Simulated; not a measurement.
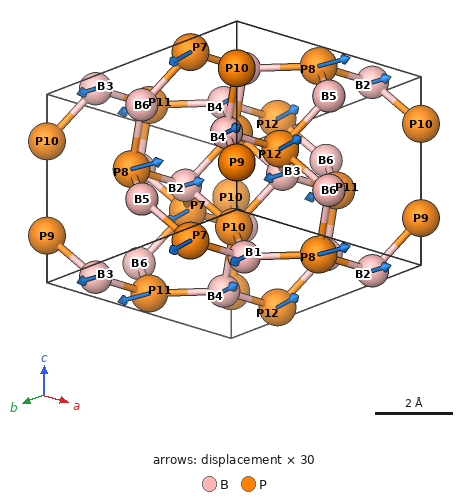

A relaxation of a crystal of BP (a generated structure, set up in Ibam) (coarse preliminary run). The starting structure is drawn; blue arrows show the displacements (the part carried along by the change of the cell is left out), 30 times their true length.

The picture is a ball-and-stick view of the conventional cell (2 times the calculation's cell), seen from a free direction. Lengths and directions refer to the drawn axes.

Theory: DFT PBE, scalar-relativistic, plane waves, PAW. Settings: plane-wave cutoff 420 eV; k-point mesh 4 × 4 × 4; occupations gaussian; smearing width 0.1 eV; no spin polarisation; cell and atoms relaxed; force threshold 0.04 eV/Å; at most 70 steps.

Q: What happened in the run?

A: The largest moves relative to the cell, 0.036 Å, are those of P7, P8, P11 and P12. P8 goes roughly along [1 −3 0]. Largest moves by element: P 0.036 Å, B 0.023 Å. Cell: a 6.472 → 6.819 Å (+5.4 %), b 7.532 → 7.493 Å (−0.5 %), c 5.275 → 5.803 Å (+10.0 %). Volume +15.3 %. Some distances before and after: B1–P7 1.890 → 1.988 Å, B1–P10 1.886 → 1.975 Å, B1–P8 1.964 → 2.053 Å, B5–P11 1.886 → 1.971 Å. Among the angles between lasting bonds that change: P7–B5–P11 103.5° → 110.3°, B1–P10–B3 103.5° → 109.5°, P7–B5–P12 91.3° → 85.2°. The space group stays Ibam (No. 72). After 5 accepted moves (8 points after the start) the energy has fallen by 188 meV per atom. Largest force component: 0.37 eV/Å at the start, 0.0072 eV/Å at the end. Pressure: 27.90 GPa at the start and 0.01 GPa at the end. The line search rejected the trial step at point 4 of the run, counted from 0. At 2 points the geometry stayed and the basis and grid were re-selected for the new cell (energy shift of 3.4 meV per atom at most each time).

Timing: the PBE cell relaxation behind this (12 atoms in its input) took 63 s on one thread of Arm Neoverse V1, with a peak memory of 0.41 GiB. Launch command: `dft run input.yaml --threads 1 --pin off --max-ram 2560MiB --backend cpu --events-out ev --progress --plain --runs-dir out`. The host was shared, so the time is rough. The program was a development build.
